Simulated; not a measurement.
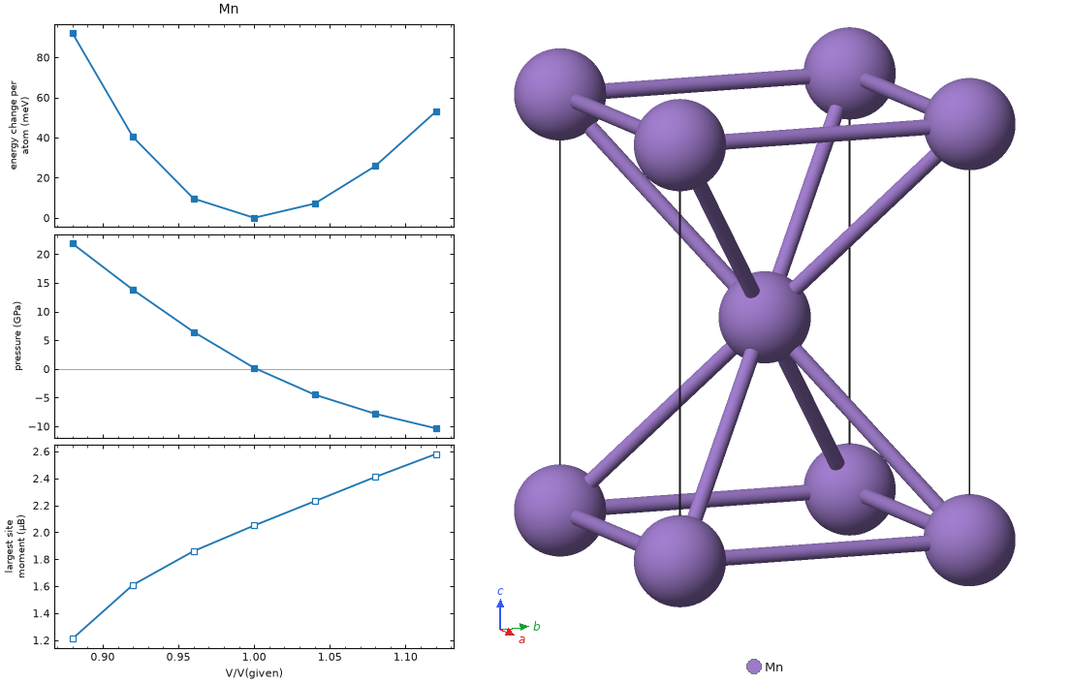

Calculation: plane-wave DFT, scalar-relativistic PAW made under PBE with cores redone for the functional, no dispersion; the given relaxed cell is scaled uniformly, energy at zero smearing counts from the unscaled cell, pressure at the given Fermi-Dirac smearing is positive in compression. Level: revPBE, spin-polarised. The state reached is antiferromagnetic.

| setting | value |
| --- | --- |
| wave cutoff | 420 eV |
| smearing width | 0.05 eV |
| k mesh | 14×14×10 |

Cell as given: a = 2.599 Å, b = 2.599 Å, c = 3.507 Å, α = 90.00°, β = 90.00°, γ = 90.00°; 2 atoms.

Caption: Energy change per atom, pressure and largest site moment against V/V(given) for Mn, space group I4/mmm (No. 139). The conventional cell is drawn beside the plot.

V(given) is 11.85 Å³/atom.

The energy change per atom is 92.08 meV at V/V(given) 0.88 and 52.92 meV at 1.12; the lowest computed point is at V/V(given) 1.00 (0.00 meV). The pressure falls from 21.83 GPa at V/V(given) 0.88 to −10.35 GPa at 1.12, and changes sign near 1.00. The largest site moment rises from 1.21 μB at V/V(given) 0.88 to 2.58 μB at 1.12. The volume at zero pressure from a fit of the pressures is 11.9 Å³/atom. The bulk modulus from that fit is 135 GPa.

Keep in mind: search for a lower magnetic state is off.

Timing: 7 timed runs behind this (revPBE equation of state; inputs of 2 atoms) needed 6.2 to 21 s of wall time each (median 7.8 s), on 2 threads of Intel Xeon Platinum 8259CL (Skylake/Cascade Lake). The hosts were shared, and the program was a development build.
